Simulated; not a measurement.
## Geometry relaxation, with input and output: ZnNi

- system: ZnNi (P6₃/mmc, 4 atoms in the cell)
- method: DFT PBE, scalar-relativistic, plane waves, PAW, no spin polarisation

The structure was built on a prototype by a generator; it need not be a known phase. Figures and captions count atoms from 1; the log counts them from 0 in places.

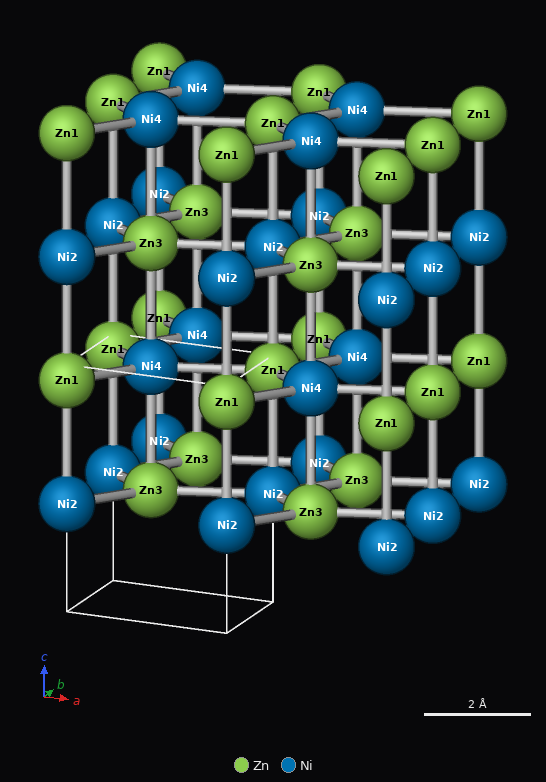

Figure 1. The input geometry (ball-and-stick view of the cell of the calculation, repeated 2 × 2 × 2, seen slightly off an axis; atoms are numbered from 1 in the order of the input).

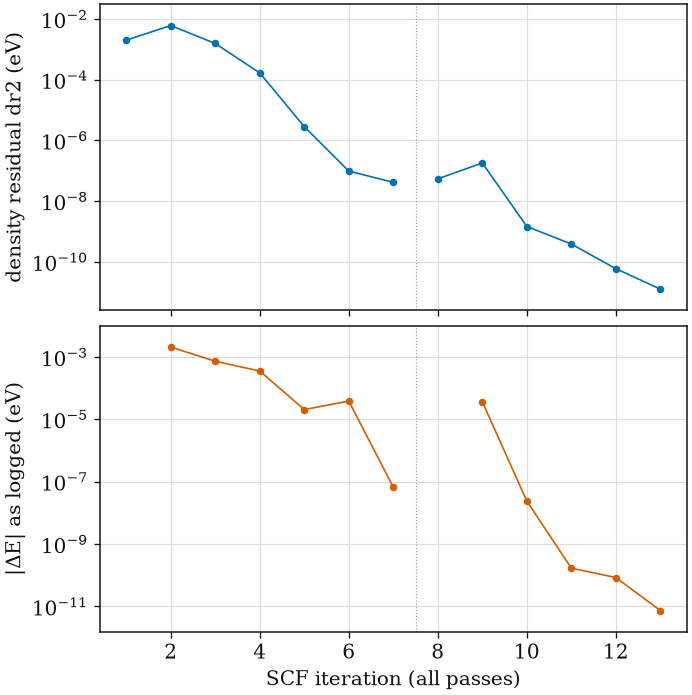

Figure 2. Convergence of the self-consistent field: density residual dr2 and size of the energy change against the SCF iteration. The dotted lines part the SCF passes of the relaxation: geometry steps, rejected trials and re-solves on a re-selected basis. The passes take 7 and 6 iterations.

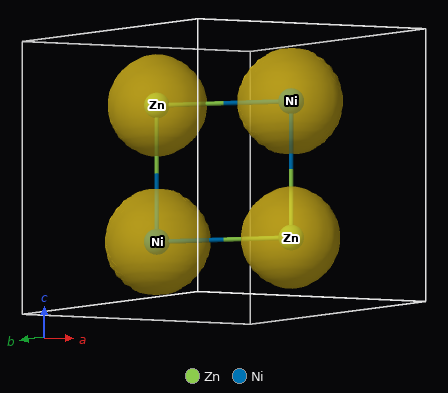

Figure 3. Isosurface of the valence pseudo-density at 0.6 e/Å³ (yellow), seen at an oblique angle. Sticks mark near contacts. The outline is the cell set on symmetry axes. At this value the density breaks into separate islands; it holds about 80 % of the electrons treated as valence (semicore included). It is pinched off along the Zn–Ni (2.37 Å) contacts. On the grid the lowest density along these lines, outside the cores, is 0.35 e/Å³ (Zn–Ni, 2.37 Å). In a PAW calculation such maps are meaningful between the atoms, not at the nuclei.

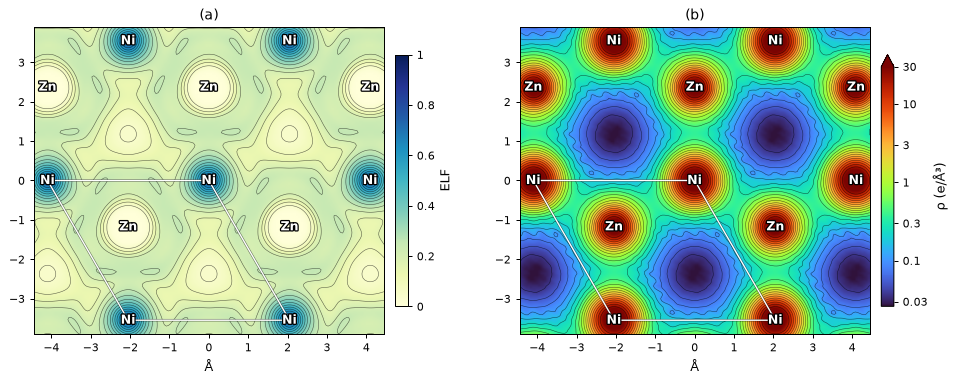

Figure 4. (a) ELF; (b) valence electron density on the (001) plane of the conventional cell. Atoms in the plane: Ni and Zn. Zn–Ni (2.37 Å): the density is about 0.37 e/Å³ at the midpoint; the ELF is about 0.25 at the midpoint; no shared electron pair. Away from the nuclei the density in this plane falls to 0.03 e/Å³ at its lowest. The strong features right at Ni lie inside the PAW spheres (semicore, d or f shells) and say nothing about bonding.

These pictures come from the run below.

## The input
```yaml
crystal:
  lattice:
    - [4.0974276825, -3.091e-07, 0.0]
    - [-2.0487135735, 3.5484766178, 0.0]
    - [0.0, 0.0, 4.7311025214]
  atoms:
    - { symbol: Zn, position: [0.0, 0.0, -0.06250018] }
    - { symbol: Ni, position: [0.0, 0.0, 0.43750018] }
    - { symbol: Zn, position: [0.3333333333, 0.6666666667, 0.43749982] }
    - { symbol: Ni, position: [0.3333333333, 0.6666666667, 0.93750018] }
basis:
  ecutwfc: 420
kpoints:
  mp_grid: { grid: [12, 12, 10] }
hamiltonian:
  xc: pbe
scf:
  occupations: { method: gaussian, width: 0.1 }
output:
  forces: true
  stress: true
  eigenvalues: true
  write_density: true
  write_potential: true
  elf: true
  volumetric_format: npy
relax:
  adjacent_minimum: "off"
  f_tol: 0.005
  max_steps: 80
  cell: { stress_tol: 0.05 }
```

Launch command:
```bash
dft run input.yaml --threads 2 --pin off --max-ram 4096MiB --backend cpu --events-out ev --progress --plain --runs-dir out
```

## Log
```
Warning: the atoms were moved onto the symmetric positions of the space group found under crystal.symmetry.tolerance 1.0e-5 (fractional; no operation is sought that the atoms, as they stand in a round, miss by more than twice it, and no atom is moved by as much as it), and the run uses the moved positions. Before a round's move an operation carried an atom to 1.70e-6 Å from where it should land, the largest such distance. Atom 0 (counting from 0) moved farthest, by 8.52e-7 Å; the longest move in fractions of the cell, of whichever atom, is 0.01 of the tolerance, in 1 round. To run the atoms as typed, lower crystal.symmetry.tolerance until the operations that they miss are no longer found, or set crystal.symmetry.detect: false (a key that needs symmetry detection or time reversal refuses this as the deck is read). The positions used, in the order of the run's atom list: position: [9.25185853962003e-18, -5.08852219630634e-17, -0.062499999999999986]; position: [9.25185853962003e-18, -5.08852219630634e-17, 0.4375]; position: [0.3333333333333333, 0.6666666666666666, 0.4375]; position: [0.3333333333333333, 0.6666666666666666, 0.9375]; The lattice was moved too: crystal.lattice keeps the space group found at crystal.symmetry.tolerance 1.0e-5 only nearly: the operation that it misses by the most changes a squared length by the fraction 3.47e-11. The run uses the lattice that is a stretch of the typed one, with no rotation, onto the one that keeps every operation to a double's rounding (on a very oblique basis the stretch itself rounds by more); the deck's lattice vector that moved farthest moved by 4.10e-11 Å. To run the lattice as typed, set crystal.symmetry.detect: false, as for the atoms. crystal.lattice made exact, in Å and degrees: [[4.097427682520439, -3.091355346326359e-7, 0.0], [-2.048713573540993, 3.548476617800067, 0.0], [0.0, 0.0, 4.7311025214]]. Pasted over the deck's crystal.lattice, beside positions in fractional coordinates, it runs the same cell (given as lengths and angles, that cell in the form's own orientation, a rigid turn of the misfit's size from the one run here, for which a checkpoint.post_process_only pass over this run's state can be refused: where this run relaxes nothing, give such a pass this deck's own crystal.lattice, as typed; behind a relaxation, as crystal.lattice, the state's own cell, identity.cell in its checkpoint.json), and a matrix so pasted ends this notice, except on a very skew basis of the lattice, where the rounding of the pasted numbers themselves can read as a misfit: the cell is then moved again, and that move is told again. The lattice as run is in this notice's lattice.as_run_ang field (Run.prep()["deck_notices"] in Python, the deck_notice line of an events file, deck_notices of dft run --dry-run=json, or deck_notices in record.json in the deck's checkpoint.write directory).
Engine: dft, x86_64-unknown-linux-gnu
Pseudopotentials: kind: paw
Pseudopotential: Zn, paw, valence charge 12, recommended cutoff 420 eV (normal), Zn.paw
Pseudopotential: Ni, paw, valence charge 18, recommended cutoff 420 eV (normal), Ni.paw
Functional definition: PBE
  parameter kappa = 0.804
  parameter beta = 0.06672455060314922
  exchange = pbe_x(kappa = kappa, mu = beta*pi^2/3)
  correlation = pbe_c(beta = beta)
Crystal: 4 atoms, lattice volume = 68.788 Å³
Basis set: ecut = 420 eV, 1347 PW (Γ), exchange–correlation on 60×60×64 points (8 copies of the dense FFT grid, shifted against one another)
Bands: 36, of which v1, the nominal top of the filled ones, is band 30 counted from 1 (29 counted from 0)
Symmetry: 24 space group operations
Space group: P63/mmc (ITA 194), of the structure as read, at distance tolerance 4.1e-5 Å
k-points: 114 of 1440
Non-local potential: Zn, projectors of the file, l = 0: 2, l = 1: 2, l = 2: 3, l = 3: 1
Non-local potential: Ni, projectors of the file, l = 0: 3, l = 1: 2, l = 2: 3, l = 3: 1
PAW form: soft (Blöchl's): semilocal exchange-correlation on the pseudo side does not see the compensation charge
PAW one-centre angular grid: Zn, 590 points (default); XC on 64 Gauss nodes
PAW one-centre angular grid: Ni, 590 points (default); XC on 64 Gauss nodes
Initial density: superposition of atomic densities (neutral atoms: chi_scale 0, normalization atom), corrected by the library's trained network
Initial wavefunctions: pseudopotential atomic-orbital guess
Functional: x = pbe(κ = 0.804, μ = 0.2195149727645171), c = pbe(β = 0.06672455060314922)
SCF iter   1: F=—  HF=-18315.559439 eV  |F-HF|=—  |Δ(HF+E_count)|=         —  Δρ=3.32e-3  dr2=1.99e-3  ethr=1.77e-3  ⟨swp⟩=5.6  Hψ=15645  notcnv=0
preconditioner: auto → LDOS  [metal: Δε(μ)=0.003 eV  Ē_g=8.010 eV  σ=0.100 eV  W_gap=0.02  n_scr=22 (ndim 8)  ℏωp=29.7 eV  f_vac=0.099  D(μ)=2.42/eV (n_scr^D=20)  β→1.0]
SCF iter   2: F=—  HF=-18315.561505 eV  |F-HF|=—  |Δ(HF+E_count)|=   2.07e-3  Δρ=3.91e-3  dr2=6.05e-3  ethr=3.31e-6  ⟨swp⟩=2.1  Hψ=8504  notcnv=0
SCF iter   3: F=—  HF=-18315.560781 eV  |F-HF|=—  |Δ(HF+E_count)|=   7.24e-4  Δρ=2.04e-3  dr2=1.55e-3  ethr=3.31e-6  ⟨swp⟩=2.2  Hψ=7277  notcnv=0  defer=3
SCF iter   4: F=—  HF=-18315.560430 eV  |F-HF|=—  |Δ(HF+E_count)|=   3.52e-4  Δρ=6.47e-4  dr2=1.66e-4  ethr=2.59e-6  ⟨swp⟩=2.0  Hψ=5114  notcnv=0  defer=3
SCF iter   5: F=—  HF=-18315.560409 eV  |F-HF|=—  |Δ(HF+E_count)|=   2.04e-5  Δρ=8.95e-5  dr2=2.82e-6  ethr=2.77e-7  ⟨swp⟩=2.0  Hψ=4831  notcnv=0  defer=3
SCF iter   6: F=—  HF=-18315.560371 eV  |F-HF|=—  |Δ(HF+E_count)|=   3.83e-5  Δρ=1.51e-5  dr2=9.62e-8  ethr=1.67e-10  ⟨swp⟩=11.8  Hψ=36025  notcnv=0
SCF iter   7: F=-18315.560371 eV  HF=-18315.560371 eV  |F-HF|=3.53e-8  |Δ(HF+E_count)|=   6.57e-8  Δρ=9.70e-6  dr2=4.11e-8  ethr=1.60e-10  ⟨swp⟩=6.5  Hψ=28557  notcnv=0
SCF 1 converged in 7 iterations: F = -18315.560371 eV  dr2 = 4.11e-8
  greatest PAW one-centre occupation: 1.001 electrons in one spin orbital (limit 2), on the Ni atom at site 3 (counted from 0), in its partial waves of l = 1
relax step   1: F+E_penalty+E_count = -18315.56037094 eV  Δ(F+E_penalty+E_count) = +0.000e0 eV  max|allowed force component| = 1.018e-16 eV/Å  Δτ_max = 0.0000 Å  P = +0.026 GPa  Ω = 68.788 Å³  (7 SCF iters, dr2 threshold 1.00e-7 eV, accepted)
Initial density: handed on by an earlier stage of this run
Initial wavefunctions: pseudopotential atomic-orbital guess (no wavefunctions were taken with the density)
iter 1 solved again at ethr=5.06e-7 eV; its pass at ethr=3.10e-3 eV (dr2=3.04e-4 eV) is discarded
SCF iter   1: F=—  HF=-18315.560407 eV  |F-HF|=—  |Δ(HF+E_count)|=         —  Δρ=1.11e-5  dr2=5.36e-8  ethr=5.06e-7  ⟨swp⟩=3.0  Hψ=25752  notcnv=0
eigensolver tolerance schedule: the retry pair's looser diagonalisation over-reported the residual by 5661.16 of it (diagonalisation noise at 12.22 of the residual, at the tolerance the schedule requests for it); recorded, not acted on — ethr = c·dr2/N_el stays at c = 1.0e-1
preconditioner: auto → LDOS  [metal: Δε(μ)=0.003 eV  Ē_g=8.004 eV  σ=0.100 eV  W_gap=0.01  n_scr=22 (ndim 8)  ℏωp=29.7 eV  f_vac=0.098  D(μ)=2.42/eV (n_scr^D=20)  β→1.0]
SCF iter   2: F=—  HF=-18315.560371 eV  |F-HF|=—  |Δ(HF+E_count)|=   3.63e-5  Δρ=2.09e-5  dr2=1.79e-7  ethr=8.94e-11  ⟨swp⟩=3.5  Hψ=10861  notcnv=0
SCF iter   3: F=—  HF=-18315.560371 eV  |F-HF|=—  |Δ(HF+E_count)|=   2.36e-8  Δρ=1.97e-6  dr2=1.44e-9  ethr=8.94e-11  ⟨swp⟩=2.0  Hψ=6644  notcnv=0
SCF iter   4: F=—  HF=-18315.560371 eV  |F-HF|=—  |Δ(HF+E_count)|=  1.67e-10  Δρ=9.18e-7  dr2=3.81e-10  ethr=2.41e-12  ⟨swp⟩=2.3  Hψ=6574  notcnv=0
SCF iter   5: F=—  HF=-18315.560371 eV  |F-HF|=—  |Δ(HF+E_count)|=  8.37e-11  Δρ=3.46e-7  dr2=5.86e-11  ethr=1.00e-12  ⟨swp⟩=2.0  Hψ=6208  notcnv=0
SCF iter   6: F=-18315.560371 eV  HF=-18315.560371 eV  |F-HF|=1.82e-11  |Δ(HF+E_count)|=  7.28e-12  Δρ=1.59e-7  dr2=1.25e-11  ethr=1.00e-12  ⟨swp⟩=6.0  Hψ=19815  notcnv=0
SCF 2 converged in 6 iterations: F = -18315.560371 eV  dr2 = 1.25e-11
relax step   2: F+E_penalty+E_count = -18315.56037097 eV  Δ(F+E_penalty+E_count) = -3.330e-8 eV  max|allowed force component| = 1.052e-16 eV/Å  Δτ_max = 0.0000 Å  P = +0.026 GPa  Ω = 68.788 Å³  stress off target by 4.51e-2 GPa  SCF on the basis re-selected at this cell (its energy is not comparable with the rows above)  (6 SCF iters)
basis re-selected at this cell: Δ(F+E_penalty+E_count) = -3.330e-8 eV, ΔP = -0.000 GPa vs the last step (what re-selecting the basis moved, of the pressure what is left beyond the Pulay correction that the steps carried, after the strain that the cell walked since its last selection, with what the two solves' SCF thresholds leave and, on support functions, any second-order correction that the steps lacked; it is no measure of the basis error at this ecutwfc). This SCF's stress stands 4.51e-2 GPa from its target on what of the cell is left free (relax.cell.stress_tol is 5.00e-2 GPa) and its largest allowed force component is 1.05e-16 eV/Å (relax.f_tol is 5.00e-3 eV/Å): within both
SCF converged after 6 iterations
Free energy (F): -18315.560371 eV
Harris-Foulkes:  -18315.560371 eV  (|F-HF|=1.82e-11)
Internal energy: -18315.548267 eV  (E = F + TS)
E sigma→0 (E₀):  -18315.554319 eV
Entropy (-TS):   -0.012104 eV (-3.026 meV/atom)
Fermi energy:    9.007577 eV
--- Per-component energies (eV) ---
  E_band       = -797.548956
  E_kinetic    = 830.977138
  E_local      = -12788.413885  (includes V_loc(G=0)·N_el)
  E_nonlocal   = 2508.733908
  E_hartree    = 5415.394023
  E_xc         = -441.416356
  E_vxc        = -318.766936  (∫ρ·V_xc dr)
  E_paw        = -6923.382927  (= ΣΔE_a)
  E_vpaw       = -1860.867795  (= ΣTr[D̂ρ^β])
  E_aug_tail   = 0.000220  (compensation charges beyond the density's cutoff)
  E_ewald      = -6917.440388
  E_smearing   = -0.012104  (= −TS)
  E_closure    = 0.000000  (closes the sum)
  Σ components = -18315.560371   (vs F -18315.560371, Δ=0.00e0)
--- Forces (eV/Å), atoms counted from 1 ---
  atom   1  Zn     0.00000000     0.00000000    -0.00000000
  atom   2  Ni    -0.00000000    -0.00000000     0.00000000
  atom   3  Zn    -0.00000000    -0.00000000     0.00000000
  atom   4  Ni     0.00000000     0.00000000    -0.00000000
  max |Σ_I F_I| component: 4.63e-18 eV/Å
--- Stress (GPa, compression-positive) ---
        0.015861       0.000000      -0.000000
        0.000000       0.015861       0.000000
       -0.000000       0.000000       0.045076
  P = ⅓ Tr σ = 0.0256 GPa (0.256 kbar)
--- Band table (eV; the first three rows and the last of 114) ---
  k-point 0: bands = ["-93.3757", "-93.3753", "-53.8852", "-53.8808", "-53.7690", "-53.7690", "-53.7671", "-53.7671", "1.2809", "2.0963", "2.2629", "2.2944", "2.2944", "2.4216", "2.4216", "2.4229", "2.4229", "2.6411", "2.6411", "5.7761", "7.5927", "7.5927", "7.6034", "7.6034", "7.9475", "7.9475", "8.0927", "8.2590", "8.2590", "8.3747", "11.2557", "12.9550", "12.9550", "15.4434", "16.5053", "16.5053"]
  k-point 1: bands = ["-93.3757", "-93.3754", "-53.8851", "-53.8810", "-53.7690", "-53.7690", "-53.7672", "-53.7672", "1.3572", "2.1102", "2.2673", "2.2930", "2.2930", "2.4154", "2.4154", "2.4346", "2.4346", "2.6437", "2.6437", "5.6640", "7.5569", "7.5569", "7.5727", "7.5727", "7.7935", "7.9801", "7.9801", "8.2669", "8.2669", "8.3191", "11.8058", "13.0518", "13.0518", "15.4664", "16.5700", "16.5700"]
  k-point 2: bands = ["-93.3757", "-93.3754", "-53.8849", "-53.8813", "-53.7688", "-53.7688", "-53.7673", "-53.7673", "1.5844", "2.1476", "2.2786", "2.2921", "2.2921", "2.3961", "2.3961", "2.4683", "2.4683", "2.6478", "2.6478", "5.2710", "7.3689", "7.4805", "7.4805", "7.4985", "7.4985", "8.0497", "8.0497", "8.1622", "8.2807", "8.2807", "13.0373", "13.3341", "13.3341", "15.5411", "16.7610", "16.7610"]
  k-point 113: bands = ["-93.3755", "-93.3755", "-53.8833", "-53.8833", "-53.7683", "-53.7683", "-53.7682", "-53.7682", "2.3157", "2.3157", "2.3542", "2.3542", "2.3790", "2.3790", "2.4234", "2.4234", "2.4658", "2.4658", "5.6629", "5.6629", "6.2349", "6.2349", "7.5082", "7.5082", "7.7135", "7.7135", "8.1945", "8.1945", "8.7876", "8.7876", "9.0095", "9.0095", "10.3089", "10.3089", "19.4446", "19.4446"]
--- Relaxed structure (1 steps of the walk, 1 accepted, 1 SCFs on fresh bases) ---
  F+E_penalty+E_count = -18315.56037097 eV   max|allowed force component| = 1.052e-16 eV/Å   (the final SCF, on the basis selected at the relaxed cell)
  cell:  # Å, volume = 68.7885 Å³
    - [4.097427682520439, -3.091355346326359e-7, 0.0]
    - [-2.048713573540993, 3.548476617800067, 0.0]
    - [0.0, 0.0, 4.7311025214]
  atoms:
    - { symbol: Zn, position: [9.251858539620026e-18, -5.08852219630634e-17, -0.0625] }
    - { symbol: Ni, position: [9.251858539620026e-18, -5.08852219630634e-17, 0.4375] }
    - { symbol: Zn, position: [0.3333333333333333, 0.6666666666666666, 0.4375] }
    - { symbol: Ni, position: [0.3333333333333333, 0.6666666666666666, 0.9375000000000001] }
```

## Trajectory as extended XYZ (Å, eV, eV/Å), 2 frames, from step=1 to step=2
```
4
Lattice="4.0974 0.0000 0.0000 -2.0487 3.5485 0.0000 0.0000 0.0000 4.7311" Properties=species:S:1:pos:R:3:forces:R:3 step=1 energy=-18315.56037 pressure_GPa=0.03
Zn    0.0000    0.0000   -0.2957    0.0000   0.0000   0.0000
Ni    0.0000    0.0000    2.0699    0.0000   0.0000   0.0000
Zn    0.0000    2.3657    2.0699    0.0000   0.0000   0.0000
Ni    0.0000    2.3657    4.4354    0.0000   0.0000   0.0000
4
Lattice="4.0974 0.0000 0.0000 -2.0487 3.5485 0.0000 0.0000 0.0000 4.7311" Properties=species:S:1:pos:R:3:forces:R:3 step=2 energy=-18315.56037 pressure_GPa=0.03
Zn    0.0000    0.0000   -0.2957    0.0000   0.0000   0.0000
Ni    0.0000    0.0000    2.0699    0.0000   0.0000   0.0000
Zn    0.0000    2.3657    2.0699    0.0000   0.0000   0.0000
Ni    0.0000    2.3657    4.4354    0.0000   0.0000   0.0000
```

## Results in brief

```csv
quantity,value
outcome,converged
space group (tolerance 0.01 Å),P6₃/mmc (194)
electrons treated,60
free energy,−18315.5604 eV
Fermi energy,9.008 eV
gap on the k-point mesh,none (metallic)
pressure,0.03 GPa
final volume,68.79 Å³
largest force (length of the vector) at the end,under 0.001 eV/Å
final cell,"a = 4.097 Å, b = 4.097 Å, c = 4.731 Å, α = 90.00°, β = 90.00°, γ = 120.00°"
hardware,"2 threads of AMD EPYC (Zen 5), 192 GiB of memory available, shared host"
wall time,8 s (CPU time 15 s)
peak memory,0.55 GiB
```

## Remarks

Warnings of the run: the structure was made exactly symmetric. The run has no spin polarisation, so a magnetic state may lie lower.
